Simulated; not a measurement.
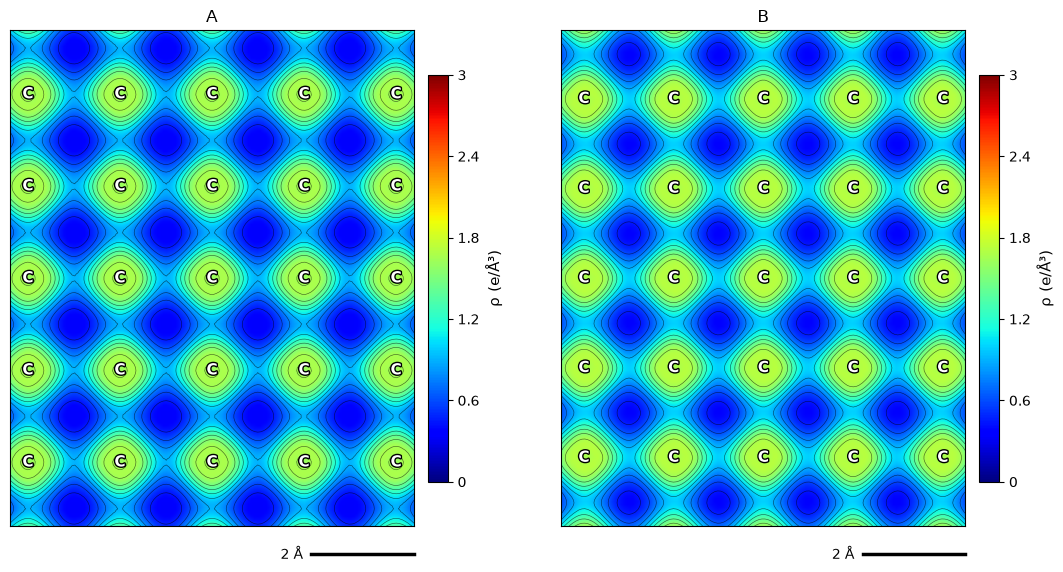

C. The valence pseudo-density of two cells that differ in size, on the (100) plane of each (indices in the axes of the calculation cell), at one length scale and on one colour scale; one has 5.3 and the other 5.7 Å³ an atom.

Level of theory: DFT, LDA (PW92), plane waves (420 eV) with PAW, scalar-relativistic.

> Which is the denser cell? Describe the effect of the change.

Panel B is the smaller cell, by 7 % in volume. From the larger cell to the smaller, the shortest C–C contact goes from 1.79 to 1.74 Å, and the density at its midpoint from 0.91 to 0.99 e/Å³; the pressure goes from −21 to 2.7 GPa.

Timing: of two timed runs behind this, the shorter took 0.76 s of wall time and the longer 0.87 s, on 2 threads of Intel Xeon 6975P-C (Granite Rapids). The hosts were shared, so the times are rough. The program was a development build.
